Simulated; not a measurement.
**CdTe: a changed input and its effect**

System: CdTe (F-43m, 2 atoms in the cell).
Method of run 1: DFT PBE, spin-orbit coupling, plane waves, PAW.

Text and figures count atoms from 1; the logs count them from 0 in places.

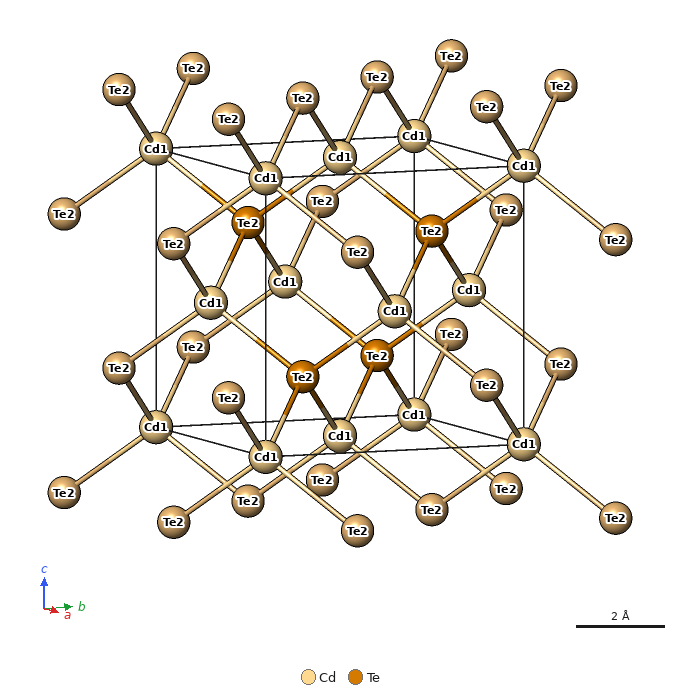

Fig. 1: The structure (ball-and-stick view of the cell 4 times as large as that of the calculation, set on its symmetry axes, seen slightly off an axis; neighbours outside the cell are drawn fainter; atoms are numbered from 1 in the order of the input).

The input, run 1:
```yaml
crystal:
  lattice:
    - [0.0, 3.2049986979, 3.2049986979]
    - [3.2049986979, 0.0, 3.2049986979]
    - [3.2049986979, 3.2049986979, 0.0]
  atoms:
    - { symbol: Cd, position: [0.0, 0.0, 0.0] }
    - { symbol: Te, position: [0.25, 0.25, 0.25] }
basis:
  ecutwfc: 420
  ecutrho_ratio: 4
kpoints:
  mp_grid: { grid: [6, 6, 6] }
hamiltonian:
  xc: pbe
scf:
  occupations: { method: gaussian, width: 0.05 }
output:
  forces: true
  stress: true
  eigenvalues: true
  populations: true
  topological_invariants: true
magnetization:
  noncollinear: true
  spin_orbit: true
```

Command:
```bash
dft run input.yaml --threads 4 --pin off --max-ram 9216MiB --backend cpu --events-out ev --progress --plain --runs-dir out
```

Hardware: 4 threads of Intel Xeon (Sapphire Rapids), 32 GiB of memory available, shared host.

Output, shortened to warnings, some set-up lines, iterations and results (run 1):
```
Basis set: ecut = 420 eV, 1243 PW (Γ), exchange–correlation on 64×64×64 points (8 copies of the dense FFT grid, shifted against one another)
Symmetry: 24 space group operations + 24 with time reversal
k-points: 16 of 216 (time reversal used)
Initial density: superposition of atomic densities (chi_scale 0.1, normalization cell, long waves kept (reshape's long-wave potential 0.00 eV rms))
[...]
SCF iter   1: F=—  HF=-15240.700705 eV  |F-HF|=—  |Δ(HF+E_count)|=         —  Δρ=2.29e-2  dr2=2.36e-1  dr2_m=0.00e0 (ungated)  ethr=3.10e-3  |M|=0.00e0 ∫|m|=0.00e0 μB  …
SCF iter   2: F=—  HF=-15240.659723 eV  |F-HF|=—  |Δ(HF+E_count)|=   4.10e-2  Δρ=1.29e-2  dr2=7.64e-2  dr2_m=0.00e0 (ungated)  ethr=6.55e-4  |M|=0.00e0 ∫|m|=0.00e0 μB  …
SCF iter   3: F=—  HF=-15240.653517 eV  |F-HF|=—  |Δ(HF+E_count)|=   6.21e-3  Δρ=4.08e-3  dr2=6.89e-3  dr2_m=0.00e0 (ungated)  ethr=2.12e-4  |M|=0.00e0 ∫|m|=0.00e0 μB  …
SCF iter   4: F=—  HF=-15240.653870 eV  |F-HF|=—  |Δ(HF+E_count)|=   3.54e-4  Δρ=6.19e-4  dr2=8.94e-5  dr2_m=0.00e0 (ungated)  ethr=1.91e-5  |M|=0.00e0 ∫|m|=0.00e0 μB  …
SCF iter   5: F=—  HF=-15240.653925 eV  |F-HF|=—  |Δ(HF+E_count)|=   5.48e-5  Δρ=1.70e-4  dr2=6.96e-6  dr2_m=0.00e0 (ungated)  ethr=2.48e-7  |M|=0.00e0 ∫|m|=0.00e0 μB  …
SCF iter   6: F=—  HF=-15240.653933 eV  |F-HF|=—  |Δ(HF+E_count)|=   7.34e-6  Δρ=2.40e-5  dr2=2.76e-7  dr2_m=0.00e0 (ungated)  ethr=1.93e-8  |M|=0.00e0 ∫|m|=0.00e0 μB  …
SCF iter   7: F=-15240.653933 eV  HF=-15240.653933 eV  |F-HF|=7.77e-9  |Δ(HF+E_count)|=   3.03e-7  Δρ=3.81e-6  dr2=1.32e-8  dr2_m=0.00e0 (ungated)  ethr=2.78e-10  |M|=0.00e0 …
SCF 1 converged in 7 iterations: F = -15240.653933 eV  dr2 = 1.32e-8
NSCF: frozen V_eff on 28 k-points
SCF converged after 7 iterations
Magnetization: |M| = 0.0000 μB,  M = (+0.0000, +0.0000, +0.0000) μB
Absolute magnetization: 0.0000 μB (∫|m|)
  site 0: m = (+0.0000, +0.0000, +0.0000) μB, |m| = 0.0000 μB  (R = 1.14 Å)
  site 1: m = (+0.0000, +0.0000, +0.0000) μB, |m| = 0.0000 μB  (R = 1.14 Å)
Free energy (F): -15240.653933 eV
Harris-Foulkes:  -15240.653933 eV  (|F-HF|=7.77e-9)
Internal energy: -15240.653933 eV  (E = F + TS)
E sigma→0 (E₀):  -15240.653933 eV
Fermi energy:    8.520931 eV
--- Per-component energies (eV) ---
  E_band       = -776.311373
  E_kinetic    = 686.883364
  E_local      = -5346.299920  (includes V_loc(G=0)·N_el)
  E_nonlocal   = -278.168906
  E_hartree    = 2703.811127
  E_xc         = -301.817295
  E_vxc        = -326.777856  (∫ρ·V_xc dr)
  E_paw        = -8750.315191  (= ΣΔE_a)
  E_vpaw       = -919.566399  (= ΣTr[D̂ρ^β])
  E_aug_tail   = -0.000205  (compensation charges beyond the density's cutoff)
  E_ewald      = -3954.746908
  E_smearing   = -0.000000  (= −TS)
  E_closure    = -0.000000  (closes the sum)
  Σ components = -15240.653933   (vs F -15240.653933, Δ=0.00e0)
--- Forces (eV/Å), atoms counted from 1 ---
  atom   1  Cd     0.00000000    -0.00000000    -0.00000000
  atom   2  Te    -0.00000000     0.00000000     0.00000000
  max |Σ_I F_I| component: 1.14e-16 eV/Å
--- Stress (GPa, compression-positive) ---
        4.260466      -0.000000      -0.000000
        0.000000       4.260466       0.000000
       -0.000000       0.000000       4.260466
  P = ⅓ Tr σ = 4.2605 GPa (42.605 kbar)
--- Löwdin populations: 2 sites ---
  site symbol       q [e]
     0     Cd     18.8458
     1     Te     16.9311
  spilling = 0.006195 (of n_electrons = 36.000000)
--- Topological invariants of the lowest 36 bands, as many as the electrons (of this functional, at the state reached) ---
  Z2 = 0;(000)
  bands 36 and 37 are separated throughout the zone, as estimated from the states at the SCF's k-points
  smallest direct gap kept (no minimum is searched for): 0.6010 eV, known to 5.2e-4 eV, at k = (0.0000, 0.0000, 0.0000) in reciprocal vectors
  plane       ν
  k1 = 0      0
  k1 = 1/2    0
  k2 = 0      0
  k2 = 1/2    0
  k3 = 0      0
  k3 = 1/2    0
```

The input of run 2 differs as follows (lines with − go, lines with + come):
```diff
-  mp_grid: { grid: [6, 6, 6] }
+  mp_grid: { grid: [8, 8, 8] }
-  topological_invariants: true
+  states_by_energy: { minimum_broadening: 0.05 }
```

How does run 2 compare with run 1?

The free energy of run 2 is 2.9 meV per atom lower, which measures how much it depends on this numerical setting. The number of SCF iterations is the same. The irreducible k-points go from 16 to 29. On the same kind of shared host run 2 took about 6 times as long.

Output, shortened to warnings, some set-up lines, iterations and results (run 2):
```
Basis set: ecut = 420 eV, 1243 PW (Γ), exchange–correlation on 64×64×64 points (8 copies of the dense FFT grid, shifted against one another)
Symmetry: 24 space group operations + 24 with time reversal
k-points: 29 of 512 (time reversal used)
Initial density: superposition of atomic densities (chi_scale 0.1, normalization cell, long waves kept (reshape's long-wave potential 0.00 eV rms))
[...]
SCF iter   1: F=—  HF=-15240.706523 eV  |F-HF|=—  |Δ(HF+E_count)|=         —  Δρ=2.29e-2  dr2=2.36e-1  dr2_m=0.00e0 (ungated)  ethr=3.10e-3  |M|=0.00e0 ∫|m|=0.00e0 μB  …
SCF iter   2: F=—  HF=-15240.665518 eV  |F-HF|=—  |Δ(HF+E_count)|=   4.10e-2  Δρ=1.29e-2  dr2=7.55e-2  dr2_m=0.00e0 (ungated)  ethr=6.55e-4  |M|=0.00e0 ∫|m|=0.00e0 μB  …
SCF iter   3: F=—  HF=-15240.659329 eV  |F-HF|=—  |Δ(HF+E_count)|=   6.19e-3  Δρ=4.09e-3  dr2=6.95e-3  dr2_m=0.00e0 (ungated)  ethr=2.10e-4  |M|=0.00e0 ∫|m|=0.00e0 μB  …
SCF iter   4: F=—  HF=-15240.659668 eV  |F-HF|=—  |Δ(HF+E_count)|=   3.39e-4  Δρ=6.14e-4  dr2=8.89e-5  dr2_m=0.00e0 (ungated)  ethr=1.93e-5  |M|=0.00e0 ∫|m|=0.00e0 μB  …
SCF iter   5: F=—  HF=-15240.659725 eV  |F-HF|=—  |Δ(HF+E_count)|=   5.70e-5  Δρ=1.83e-4  dr2=7.88e-6  dr2_m=0.00e0 (ungated)  ethr=2.47e-7  |M|=0.00e0 ∫|m|=0.00e0 μB  …
SCF iter   6: F=—  HF=-15240.659733 eV  |F-HF|=—  |Δ(HF+E_count)|=   8.25e-6  Δρ=2.30e-5  dr2=2.51e-7  dr2_m=0.00e0 (ungated)  ethr=2.19e-8  |M|=0.00e0 ∫|m|=0.00e0 μB  …
SCF iter   7: F=-15240.659733 eV  HF=-15240.659733 eV  |F-HF|=4.70e-9  |Δ(HF+E_count)|=   3.15e-7  Δρ=3.67e-6  dr2=1.33e-8  dr2_m=0.00e0 (ungated)  ethr=2.78e-10  |M|=0.00e0 …
SCF 1 converged in 7 iterations: F = -15240.659733 eV  dr2 = 1.33e-8
NSCF: frozen V_eff on 8 k-points
SCF converged after 7 iterations
Magnetization: |M| = 0.0000 μB,  M = (+0.0000, +0.0000, +0.0000) μB
Absolute magnetization: 0.0000 μB (∫|m|)
  site 0: m = (+0.0000, +0.0000, +0.0000) μB, |m| = 0.0000 μB  (R = 1.14 Å)
  site 1: m = (+0.0000, +0.0000, +0.0000) μB, |m| = 0.0000 μB  (R = 1.14 Å)
Free energy (F): -15240.659733 eV
Harris-Foulkes:  -15240.659733 eV  (|F-HF|=4.70e-9)
Internal energy: -15240.659733 eV  (E = F + TS)
E sigma→0 (E₀):  -15240.659733 eV
Fermi energy:    8.518384 eV
--- Per-component energies (eV) ---
  E_band       = -776.398607
  E_kinetic    = 686.865607
  E_local      = -5346.196322  (includes V_loc(G=0)·N_el)
  E_nonlocal   = -278.188759
  E_hartree    = 2703.717453
  E_xc         = -301.818108
  E_vxc        = -326.777936  (∫ρ·V_xc dr)
  E_paw        = -8750.292490  (= ΣΔE_a)
  E_vpaw       = -919.532237  (= ΣTr[D̂ρ^β])
  E_aug_tail   = -0.000205  (compensation charges beyond the density's cutoff)
  E_ewald      = -3954.746908
  E_smearing   = -0.000000  (= −TS)
  E_closure    = 0.000000  (closes the sum)
  Σ components = -15240.659733   (vs F -15240.659733, Δ=0.00e0)
--- Forces (eV/Å), atoms counted from 1 ---
  atom   1  Cd     0.00000000    -0.00000000    -0.00000000
  atom   2  Te    -0.00000000     0.00000000     0.00000000
  max |Σ_I F_I| component: 1.17e-16 eV/Å
--- Stress (GPa, compression-positive) ---
        4.241127       0.000000      -0.000000
       -0.000000       4.241127       0.000000
       -0.000000       0.000000       4.241127
  P = ⅓ Tr σ = 4.2411 GPa (42.411 kbar)
--- Löwdin populations: 2 sites ---
  site symbol       q [e]
     0     Cd     18.8476
     1     Te     16.9289
  spilling = 0.006207 (of n_electrons = 36.000000)
```

The two runs side by side:

| quantity | run 1 | run 2 |
| --- | --- | --- |
| outcome | converged | converged |
| free energy per atom (eV) | −7620.3270 | −7620.3299 |
| gap on the mesh (eV) | 0.60 | 0.60 |
| net moment of the cell (μB) | 0.00 | 0.00 |
| absolute moment of the cell (μB) | 0.00 | 0.00 |
| pressure (GPa) | 4.26 | 4.24 |
| largest force (eV/Å) | 0.000 | 0.000 |
| SCF iterations | 7 | 7 |
| irreducible k-points | 16 | 29 |
| plane waves at Γ | 1243 | 1243 |
| wall time (shared host) | 37 s | 3.8 min |
